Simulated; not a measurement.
## Geometry relaxation of GaN (part 2 of 3)

Continued. System: GaN (P6₃mc, 8 atoms in the cell). Method: DFT, LDA, plane waves, PAW, no spin polarisation; cutoff 420 eV, 12×12×2 k-mesh, Fermi–Dirac smearing of 0.02 eV. The structure was built on a prototype by a generator. The geometry comes from this level: PBE.

Geometry of the input (Å; fractional positions):
```
3.2171  0.0000  0.0000
-1.6086  2.7861  0.0000
0.0000  0.0000  10.4954
Ga 0.0000  0.0000  -0.0004
Ga 0.3333  0.6667  0.2499
Ga 0.0000  0.0000  0.4996
Ga 0.6667  0.3333  0.7499
N  0.0000  0.0000  0.1876
N  0.3333  0.6667  0.4378
N  0.0000  0.0000  0.6876
N  0.6667  0.3333  0.9378
```

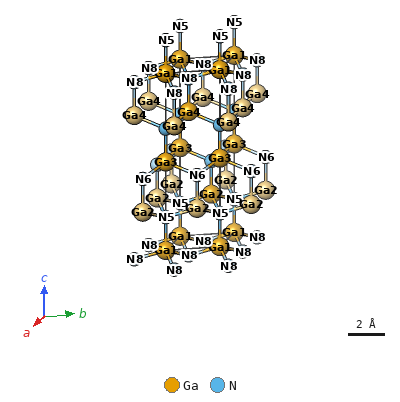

Figure 1. The geometry at step 8 of the log (ball-and-stick view of the cell of the calculation, seen slightly off an axis; neighbours outside the cell are drawn fainter; atoms are numbered from 1 in the order of the input).

**Log, continued**
```
relax step   7: F+E_penalty+E_count = -16328.35851827 eV  Δ(F+E_penalty+E_count) = +1.713e-2 eV  max|allowed force component| = 3.212e-4 eV/Å  Δτ_max = 0.0000 Å  P = -0.270 GPa  Ω = 88.531 Å³  stress off target by 2.74e-1 GPa  SCF on the basis re-selected at this cell (its energy is not comparable with the rows above)  (7 SCF iters)
basis re-selected at this cell: Δ(F+E_penalty+E_count) = +1.713e-2 eV, ΔP = -0.270 GPa vs the last step (what re-selecting the basis moved, of the pressure what is left beyond the Pulay correction that the steps carried, after the strain that the cell walked since its last selection, with what the two solves' SCF thresholds leave and, on support functions, any second-order correction that the steps lacked; it is no measure of the basis error at this ecutwfc). This SCF's stress stands 2.74e-1 GPa from its target on what of the cell is left free (relax.cell.stress_tol is 5.00e-2 GPa) and its largest allowed force component is 3.21e-4 eV/Å (relax.f_tol is 5.00e-3 eV/Å): not within both, so this SCF does not close the relaxation
Crystal: 8 atoms, lattice volume = 88.415 Å³
iter 1 solved again at ethr=9.91e-8 eV; its pass at ethr=3.10e-3 eV (dr2=7.13e-5 eV) is discarded
SCF iter   1: F=—  HF=-16328.359115 eV  |F-HF|=—  |Δ(HF+E_count)|=         —  Δρ=2.69e-4  dr2=7.09e-5  ethr=9.91e-8  ⟨swp⟩=2.7  Hψ=6892  notcnv=0
preconditioner: auto → Resta (q_TF=auto, 2.636 Å⁻¹)  ε∞=5.0  [insulator: Δε(μ)=2.042 eV  Ē_g=16.728 eV  σ=0.020 eV  W_gap=1.00  n_scr=38 (ndim 8)  ℏωp=33.5 eV  f_vac=0.003  D(μ)=0.00/eV (n_scr^D=0)  ε∞_Penn≈5.0]
SCF iter   2: F=—  HF=-16328.359095 eV  |F-HF|=—  |Δ(HF+E_count)|=   2.02e-5  Δρ=5.52e-5  dr2=2.73e-6  ethr=9.85e-8  ⟨swp⟩=2.0  Hψ=2125  notcnv=0
SCF iter   3: F=—  HF=-16328.359094 eV  |F-HF|=—  |Δ(HF+E_count)|=   5.75e-7  Δρ=3.23e-5  dr2=7.91e-7  ethr=2.60e-10  ⟨swp⟩=7.9  Hψ=10365  notcnv=0
SCF iter   4: F=-16328.359094 eV  HF=-16328.359094 eV  |F-HF|=1.30e-7  |Δ(HF+E_count)|=   1.04e-7  Δρ=8.82e-6  dr2=5.11e-8  ethr=2.60e-10  ⟨swp⟩=5.5  Hψ=10508  notcnv=0
SCF 8 converged in 4 iterations: F = -16328.359094 eV  dr2 = 5.11e-8
relax step   8: F+E_penalty+E_count = -16328.35909397 eV  Δ(F+E_penalty+E_count) = -5.757e-4 eV  max|allowed force component| = 5.262e-6 eV/Å  Δτ_max = 0.0000 Å  P = -0.002 GPa  Ω = 88.415 Å³  energy of the carried Pulay correction = +4.777e-4 eV  (4 SCF iters, dr2 threshold 1.87e-7 eV, accepted)
iter 1 solved again at ethr=3.81e-8 eV; its pass at ethr=3.10e-3 eV (dr2=2.74e-5 eV) is discarded
SCF iter   1: F=—  HF=-16328.358618 eV  |F-HF|=—  |Δ(HF+E_count)|=         —  Δρ=1.21e-5  dr2=5.79e-8  ethr=3.81e-8  ⟨swp⟩=3.0  Hψ=10987  notcnv=0
preconditioner: auto → Resta (q_TF=auto, 2.636 Å⁻¹)  ε∞=5.0  [insulator: Δε(μ)=2.040 eV  Ē_g=16.728 eV  σ=0.020 eV  W_gap=1.00  n_scr=38 (ndim 8)  ℏωp=33.5 eV  f_vac=0.003  D(μ)=0.00/eV (n_scr^D=0)  ε∞_Penn≈5.0]
SCF iter   2: F=—  HF=-16328.358619 eV  |F-HF|=—  |Δ(HF+E_count)|=   5.73e-7  Δρ=5.98e-6  dr2=1.43e-8  ethr=8.04e-11  ⟨swp⟩=2.0  Hψ=3037  notcnv=0
SCF iter   3: F=—  HF=-16328.358619 eV  |F-HF|=—  |Δ(HF+E_count)|=   1.36e-9  Δρ=3.37e-6  dr2=4.74e-9  ethr=1.98e-11  ⟨swp⟩=2.1  Hψ=2567  notcnv=0
SCF iter   4: F=—  HF=-16328.358619 eV  |F-HF|=—  |Δ(HF+E_count)|=   1.36e-9  Δρ=5.37e-7  dr2=2.08e-10  ethr=6.59e-12  ⟨swp⟩=1.8  Hψ=2049  notcnv=0
SCF iter   5: F=-16328.358619 eV  HF=-16328.358619 eV  |F-HF|=2.73e-11  |Δ(HF+E_count)|=  4.73e-11  Δρ=1.87e-7  dr2=2.80e-11  ethr=1.00e-12  ⟨swp⟩=5.2  Hψ=7370  notcnv=0
SCF 9 converged in 5 iterations: F = -16328.358619 eV  dr2 = 2.80e-11
relax step   9: F+E_penalty+E_count = -16328.35861894 eV  Δ(F+E_penalty+E_count) = +4.750e-4 eV  max|allowed force component| = 5.221e-5 eV/Å  Δτ_max = 0.0000 Å  P = -0.007 GPa  Ω = 88.415 Å³  stress off target by 8.29e-3 GPa  SCF on the basis re-selected at this cell (its energy is not comparable with the rows above)  (5 SCF iters)
```

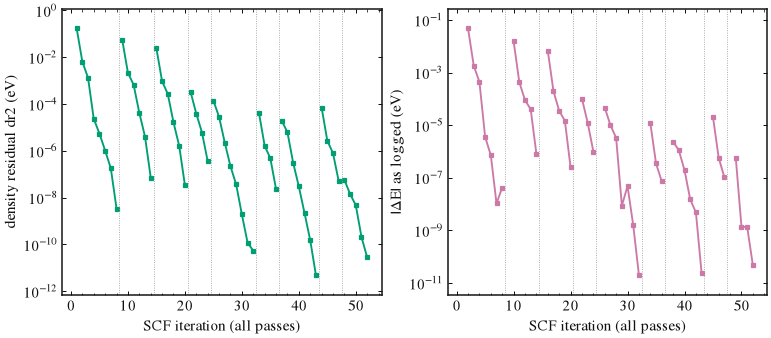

Figure 2. Convergence of the self-consistent field: density residual dr2 and size of the energy change against the SCF iteration. The dotted lines part the SCF passes of the relaxation: geometry steps, rejected trials and re-solves on a re-selected basis. The 9 passes take 4 to 8 iterations each, 52 in all.

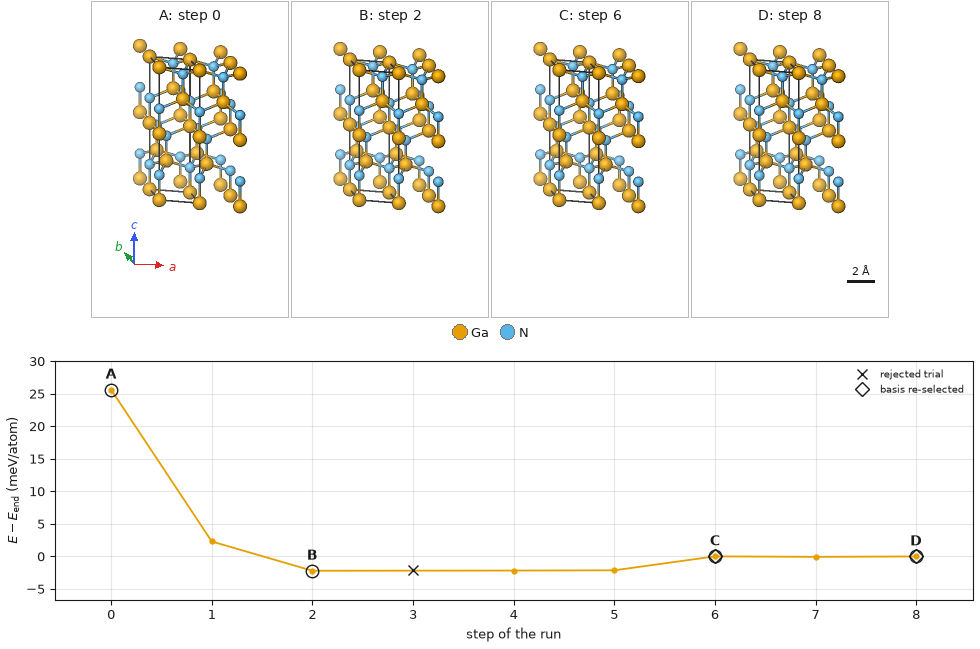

Figure 3. Frames of the relaxation (ball-and-stick view of the cell of the calculation, repeated 2 × 2 × 1, seen slightly off an axis) above the curves, on which the letters mark them (the first geometry is step 0 here and step 1 in the log).

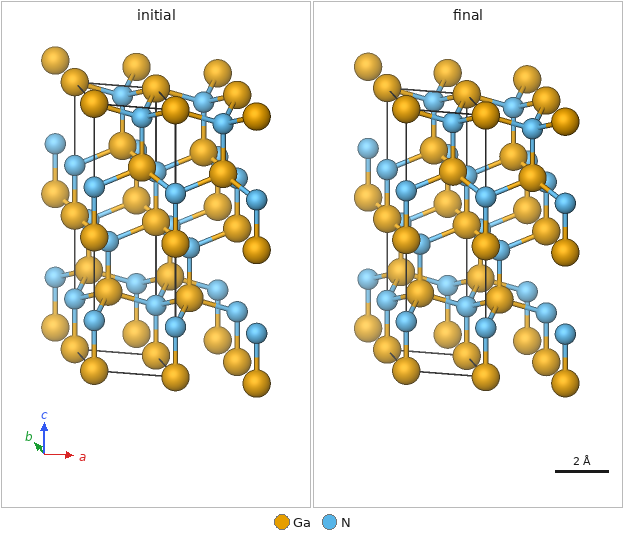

Figure 4. Before (left) and after (right) the relaxation, at one scale (ball-and-stick view of the cell of the calculation, repeated 2 × 2 × 1, seen slightly off an axis). No atom moves by more than 0.005 Å relative to the cell. The volume changes by −6.0 %, with a = b 3.217 → 3.151 Å (−2.1 %), c 10.495 → 10.283 Å (−2.0 %). Among the contacts that change: Ga1–N5 1.973 → 1.932 Å. The space group stays P6_3mc (No. 186). After 6 geometry steps the energy has fallen by 25.7 meV per atom. The largest force component goes from 0.0037 to under 0.0001 eV/Å. Pressure: −10.97 GPa at the start and −0.01 GPa at the end. The line search rejected the trial step at point 3 (counted from 0) and went back. The energy change given includes the shifts at the re-selections in mid-walk, which come without any move. A last SCF at the same geometry on a re-selected plane-wave basis shifts the energy by +0.1 meV per atom. (Atoms are counted from 1 in the order of the input.)

```
basis re-selected at this cell: Δ(F+E_penalty+E_count) = +4.750e-4 eV, ΔP = -0.005 GPa vs the last step (what re-selecting the basis moved, of the pressure what is left beyond the Pulay correction that the steps carried, after the strain that the cell walked since its last selection, with what the two solves' SCF thresholds leave and, on support functions, any second-order correction that the steps lacked; it is no measure of the basis error at this ecutwfc). This SCF's stress stands 8.29e-3 GPa from its target on what of the cell is left free (relax.cell.stress_tol is 5.00e-2 GPa) and its largest allowed force component is 5.22e-5 eV/Å (relax.f_tol is 5.00e-3 eV/Å): within both
SCF converged after 5 iterations
Free energy (F): -16328.358619 eV
Harris-Foulkes:  -16328.358619 eV  (|F-HF|=2.73e-11)
Internal energy: -16328.358619 eV  (E = F + TS)
E sigma→0 (E₀):  -16328.358619 eV
Fermi energy:    10.858816 eV
--- Per-component energies (eV) ---
  E_band       = -18.159242
  E_kinetic    = 992.039943
  E_local      = -7710.687763  (includes V_loc(G=0)·N_el)
  E_nonlocal   = 1910.751261
  E_hartree    = 3545.928530
  E_xc         = -512.954580
  E_vxc        = -538.873845  (∫ρ·V_xc dr)
  E_paw        = -8140.135567  (= ΣΔE_a)
  E_vpaw       = -1763.245663  (= ΣTr[D̂ρ^β])
  E_aug_tail   = 0.000070  (compensation charges beyond the density's cutoff)
  E_ewald      = -6420.534609
  E_core_change = 7.234096  (= ΣΔE_core)
  E_smearing   = -0.000000  (= −TS)
  E_closure    = 0.000000  (closes the sum)
  Σ components = -16328.358619   (vs F -16328.358619, Δ=0.00e0)
--- Forces (eV/Å), atoms counted from 1 ---
  atom   1  Ga    -0.00000000     0.00000000     0.00003499
  atom   2  Ga    -0.00000000     0.00000000     0.00005019
  atom   3  Ga     0.00000000    -0.00000000     0.00003499
  atom   4  Ga     0.00000000    -0.00000000     0.00005019
  atom   5  N      0.00000000    -0.00000000    -0.00003173
  atom   6  N      0.00000000    -0.00000000    -0.00005180
  atom   7  N     -0.00000000     0.00000000    -0.00003173
  atom   8  N      0.00000000     0.00000000    -0.00005180
  max |Σ_I F_I| component: 3.29e-6 eV/Å
--- Stress (GPa, compression-positive) ---
       -0.005644       0.000000       0.000000
       -0.000000      -0.005644      -0.000000
        0.000000      -0.000000      -0.008288
  P = ⅓ Tr σ = -0.0065 GPa (-0.065 kbar)
--- Band table (eV; the first three rows and the last of 38) ---
  k-point 0: bands = ["-6.2999", "-5.7158", "-5.7009", "-5.3413", "-3.7984", "-3.7906", "-3.7906", "-3.7650", "-3.7650", "-3.7234", "-3.7234", "-3.7103", "-3.7103", "-3.4734", "-3.4734", "-3.4674", "-3.4674", "-3.4312", "-3.4188", "-3.4171", "-3.4171", "-3.3958", "-3.3958", "-2.0403", "2.4723", "5.8928", "5.9052", "8.7743", "8.7743", "9.2570", "9.2570", "9.2941", "9.2941", "9.8024", "9.8297", "9.8297", "11.8693", "13.9833", "14.3044", "14.3980", "18.2933", "18.6356", "18.7963", "19.9286"]
  k-point 1: bands = ["-6.1155", "-6.1155", "-5.4180", "-5.4180", "-3.7785", "-3.7785", "-3.7785", "-3.7785", "-3.7380", "-3.7380", "-3.7167", "-3.7167", "-3.7167", "-3.7167", "-3.4696", "-3.4696", "-3.4696", "-3.4696", "-3.4067", "-3.4067", "-3.4067", "-3.4067", "-2.6529", "-2.6529", "3.6093", "3.6093", "8.2983", "8.2983", "8.9168", "8.9168", "8.9168", "8.9168", "9.6608", "9.6608", "9.6608", "9.6608", "12.9920", "12.9920", "14.4292", "14.4292", "18.5636", "18.5636", "19.4345", "19.4345"]
  k-point 2: bands = ["-6.2260", "-5.6689", "-5.6551", "-5.3220", "-3.7903", "-3.7799", "-3.7700", "-3.7567", "-3.7514", "-3.7172", "-3.7100", "-3.7055", "-3.6947", "-3.5169", "-3.4808", "-3.4788", "-3.4740", "-3.4614", "-3.4181", "-3.4108", "-3.3938", "-3.3456", "-3.3221", "-1.9848", "2.5760", "5.8849", "5.9005", "8.2575", "8.6162", "8.8365", "8.8821", "9.1453", "9.1780", "9.2268", "9.7314", "9.7652", "12.4314", "14.3206", "14.6211", "14.8351", "18.0444", "18.4214", "18.4723", "19.5758"]
  k-point 37: bands = ["-5.2048", "-5.2048", "-5.1807", "-5.1807", "-3.7288", "-3.7288", "-3.6140", "-3.6140", "-3.5980", "-3.5980", "-3.5745", "-3.5745", "-3.5035", "-3.5035", "-3.4748", "-3.4748", "-3.4566", "-3.4566", "-3.4171", "-3.4171", "-1.5356", "-1.5356", "-1.4983", "-1.4983", "3.5763", "3.5763", "3.8141", "3.8141", "5.1063", "5.1063", "5.9174", "5.9174", "7.5159", "7.5159", "7.7909", "7.7909", "15.2729", "15.2729", "17.1220", "17.1220", "17.3644", "17.3644", "17.7151", "17.7151"]
--- Relaxed structure (7 steps of the walk, 6 accepted, 2 SCFs on fresh bases) ---
  F+E_penalty+E_count = -16328.35861894 eV   max|allowed force component| = 5.221e-5 eV/Å   (the final SCF, on the basis selected at the relaxed cell)
  cell:  # Å, volume = 88.4153 Å³
    - [3.150919277634481, -2.8273443799278925e-11, 3.1843543876381148e-18]
    - [-1.575459638792755, 2.7287761397197103, -2.582154552133603e-18]
    - [1.0388471373992222e-17, -3.729279065180564e-18, 10.283061719001816]
  atoms:
    - { symbol: Ga, position: [-4.107405895101907e-21, -4.3080504384189883e-32, -0.00028196609332442103] }
    - { symbol: Ga, position: [0.3333333333333333, 0.6666666666666669, 0.2499485041821197] }
    - { symbol: Ga, position: [-4.107405895100354e-21, -4.2081569284861103e-32, 0.4997180339066754] }
    - { symbol: Ga, position: [0.6666666666666667, 0.3333333333333333, 0.7499485041821197] }
    - { symbol: N, position: [2.698561356275353e-21, 2.739635345890843e-32, 0.18758461904172521] }
    - { symbol: N, position: [0.3333333333333333, 0.6666666666666669, 0.43774884276947945] }
    - { symbol: N, position: [2.6985613562765087e-21, 2.850376317693109e-32, 0.6875846190417251] }
    - { symbol: N, position: [0.6666666666666667, 0.3333333333333333, 0.9377488427694793] }
```

**File rho_z.tsv**
```
# z_ang	rho[e/angstrom^3]
# format = dft-planar-average/11
# lattice	3.150919278	-0.000000000	0.000000000
# lattice	-1.575459639	2.728776140	-0.000000000
# lattice	0.000000000	-0.000000000	10.283061719
# sites	8
# site	31	-0.000000000	0.000000000	-0.002899475
# site	31	0.000000000	1.819184093	2.570235895
# site	31	0.000000000	-0.000000000	5.138631385
# site	31	1.575459639	0.909592047	7.711766755
# site	7	0.000000000	-0.000000000	1.928944215
# site	7	0.000000000	1.819184093	4.501398368
# site	7	0.000000000	-0.000000000	7.070475075
# site	7	1.575459639	0.909592047	9.642929227
0.000000	2.234537e0
0.142820	1.792933e0
0.285641	1.059725e0
0.428461	5.407048e-1
0.571281	3.023175e-1
0.714102	2.108144e-1
0.856922	1.803217e-1
0.999742	1.844487e-1
1.142562	2.175935e-1
1.285383	2.820526e-1
1.428203	3.820459e-1
1.571023	5.112124e-1
1.713844	6.415972e-1
1.856664	7.536605e-1
1.999484	8.626873e-1
2.142305	1.044514e0
2.285125	1.435114e0
2.427945	1.991075e0
2.570765	2.233408e0
2.713586	1.802578e0
2.856406	1.069867e0
2.999226	5.461904e-1
3.142047	3.046091e-1
3.284867	2.118737e-1
3.427687	1.808390e-1
3.570508	1.845459e-1
3.713328	2.172659e-1
3.856148	2.812892e-1
3.998968	3.809027e-1
4.141789	5.101197e-1
4.284609	6.413300e-1
4.427429	7.548894e-1
4.570250	8.661593e-1
4.713070	1.052019e0
4.855890	1.447770e0
4.998711	2.003169e0
5.141531	2.234537e0
5.284351	1.792933e0
5.427171	1.059725e0
5.569992	5.407048e-1
5.712812	3.023175e-1
5.855632	2.108144e-1
5.998453	1.803217e-1
6.141273	1.844487e-1
6.284093	2.175935e-1
6.426914	2.820526e-1
6.569734	3.820459e-1
6.712554	5.112124e-1
6.855374	6.415972e-1
6.998195	7.536605e-1
7.141015	8.626873e-1
7.283835	1.044514e0
7.426656	1.435114e0
7.569476	1.991075e0
7.712296	2.233408e0
7.855117	1.802578e0
7.997937	1.069867e0
8.140757	5.461904e-1
8.283577	3.046091e-1
8.426398	2.118737e-1
8.569218	1.808390e-1
8.712038	1.845459e-1
8.854859	2.172659e-1
8.997679	2.812892e-1
9.140499	3.809027e-1
9.283320	5.101197e-1
9.426140	6.413300e-1
9.568960	7.548894e-1
9.711781	8.661593e-1
9.854601	1.052019e0
9.997421	1.447770e0
10.140241	2.003169e0
```

The LDA relaxation behind this (8 atoms in its input) needed 11 s of wall time on 8 threads of Intel Xeon Platinum 8488C (Sapphire Rapids). The command was `dft run input.yaml --threads 8 --pin off --max-ram 12902MiB --backend cpu --events-out ev --progress --plain --runs-dir out`. The host was shared, so the time is rough. The program was a development build.
